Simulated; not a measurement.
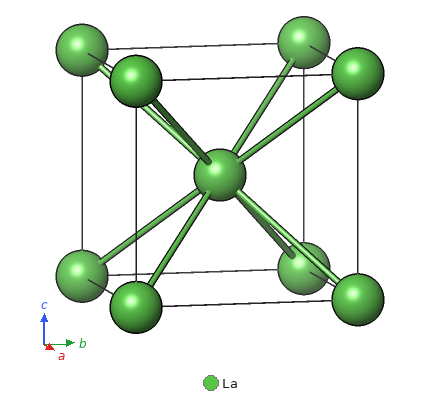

La (Im-3m, No. 229): a calculation's starting geometry; the starting structure was generated, so it need not be a known form of this composition.

```
La
1.0
     4.21064    0.00000    0.00000
     0.00000    4.21064    0.00000
     0.00000    0.00000    4.21064
La
2
Direct
  0.00000 0.00000 0.00000
  0.50000 0.50000 0.50000
```

**What will a dark-field STEM-like image along [221] show? The image is simulated as a sum over atoms of Z^1.7, blurred by a 0.64 Å probe (no channelling). The probe carries 15 % of its weight in a tail 2.5 times as wide. The display is stretched by a gamma of 0.8; percentages refer to the linear signal. The speckle of an amorphous layer was added.**

The columns repeat on a rectangular net of 0.99 × 2.98 Å (plane group p2mm). All columns are alike (La). The shortest distance between visible columns is 0.99 Å in projection. Along the beam the structure repeats every 12.63 Å (by the cell; the image doesn't show it).

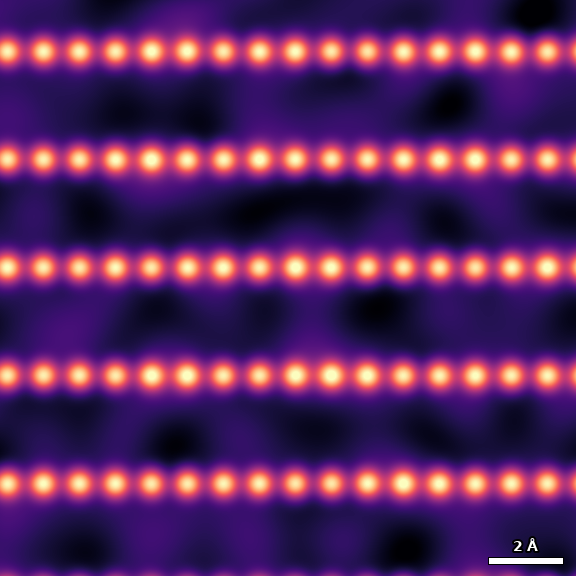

The simulated image.

The PBE single point behind this needed 0.59 s on 4 threads (processor not recorded). The program was a development build.
